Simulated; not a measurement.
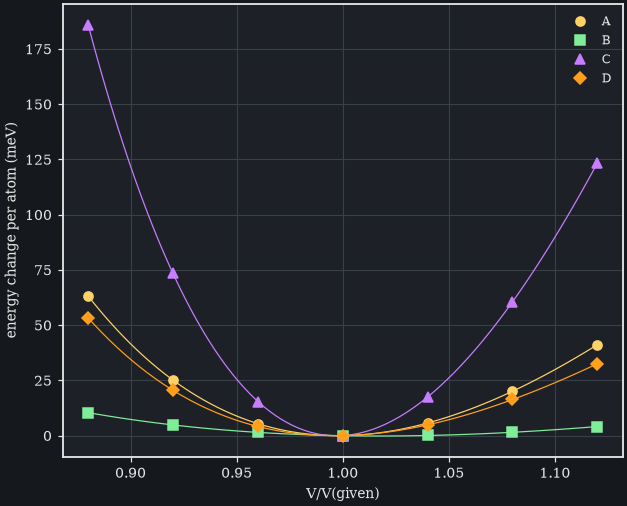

The picture above shows the energy change per atom against V/V(given), with one curve for each element, for Ba, Ga, Pt and Rb (all in space group Fd-3m (No. 227)). The labels are replaced by letters.

Computed with an electronic-structure code: plane-wave DFT, scalar-relativistic PAW made under PBE with cores redone for the functional, no dispersion; the given relaxed cell is scaled uniformly, energy at zero smearing counts from the unscaled cell, pressure at the given Fermi-Dirac smearing is positive in compression. Level: LDA, no spin polarisation.

- wave cutoff: 420 eV
- smearing width: 0.1 eV

> Which letter stands for which compound?

A: Ga; B: Rb; C: Pt; D: Ba.

Cost: 28 timed runs behind this (inputs of 2 atoms) took 0.79 to 2.5 s of wall time each (median 1.3 s), on 2 threads of various Arm Neoverse and Intel Xeon processors (where recorded). Some hosts were shared, and the program was a development build.
